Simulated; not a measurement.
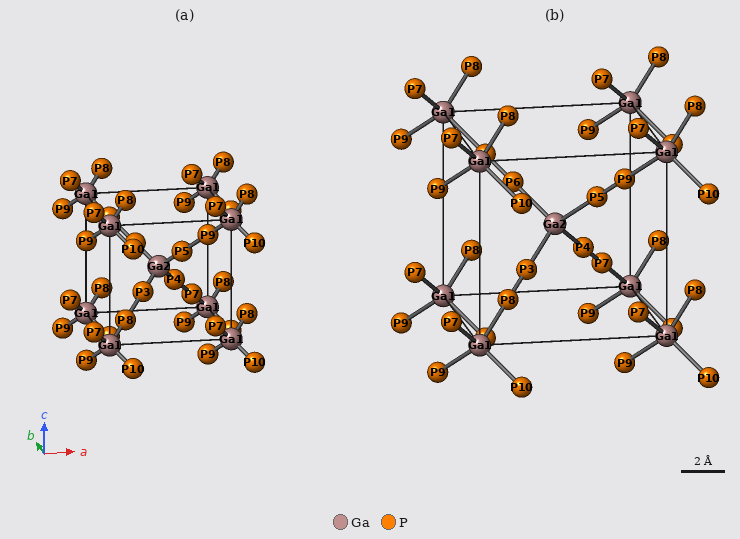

The structure of crystalline GaP4 (a generated structure, set up in Pn-3m) (coarse preliminary run) before (left) and after (right) a relaxation, at one scale.

Style: ball-and-stick. Shown: the cell of the calculation, slightly off an axis.

Computed with DFT PBE, scalar-relativistic, plane waves, PAW. Settings: plane-wave cutoff 420 eV; k-point mesh 4 × 4 × 4; occupations gaussian; smearing width 0.1 eV; no spin polarisation; cell and atoms relaxed; force threshold 0.04 eV/Å; at most 70 steps.

Question: Describe what moved and what it gained.

Answer: The largest moves relative to the cell, 0.43 Å, are those of 8 atoms (P3, P4, P5, P6 and others). P3 goes along [−1 −1 −1]. Ga stays in place. The drawn cell changes as follows: a = b = c 5.853 → 9.004 Å (+53.8 %); the volume changes by +264.1 %. Some distances before and after: P3–P4 2.661 → 4.788 Å, Ga1–P10 1.630 → 2.932 Å, P3–P8 1.809 → 1.933 Å. The space group stays Pn-3m (No. 224). After 18 accepted moves (22 points after the start) the energy has fallen by 5628 meV per atom. The largest force component goes from 14 to 0.034 eV/Å. The pressure goes from 120.74 to 0.07 GPa. The line search rejected the trial step at point 16 of the run, counted from 0. At 3 points the geometry stayed and the basis and grid were re-selected for the new cell (energy shift of 218 meV per atom at most each time).

A run of the PBE cell relaxation behind this (10 atoms in its input) needed 5.7 min of wall time on one thread of Arm Neoverse V1, with a peak memory of 0.86 GiB. Launch command: `dft run input.yaml --threads 1 --pin off --max-ram 2560MiB --backend cpu --events-out ev --progress --plain --runs-dir out`. The host was shared with other jobs. The program was a development build.
